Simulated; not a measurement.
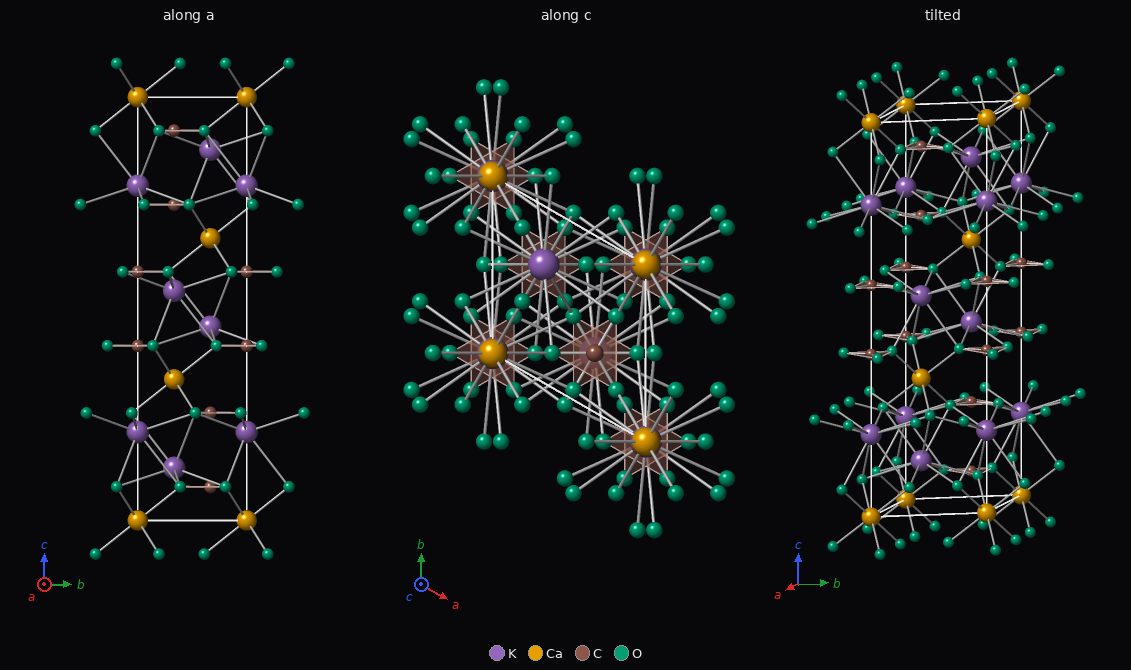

The crystal in a polyhedral representation, seen along the a axis, along the c axis and slightly off an axis. The box is the conventional unit cell; atoms on or close to its faces, edges and corners are drawn wherever they repeat. A few atoms beyond the faces are included.

The composition is K2CaC2O6.

> Give the coordination environment of O.

Three K, one Ca and one C.

> What does the coordination shell of K look like?

Nine O.

> What extended units do the bonds make?

With all bonds counted the structure is a three-dimensional framework. Leaving out the bonds to Ca and K, what remains is separate CO3 groups.

> Name the polyhedra and say how they connect.

The polyhedra are CO3 triangles; they share no atoms with one another.

Provenance: a structure as deposited in the Crystallography Open Database. Earlier steps of the study may have refined or changed the cell and positions. It was run through an electronic-structure code as a DFT input.

Run time: the run behind this (11 atoms in its input) took 14 s of wall time on one thread (processor not recorded). Command: `dft run input.yaml --threads 1 --pin off --max-ram 2560MiB --backend cpu --events-out ev --progress --plain --runs-dir out`. The program was a development build.
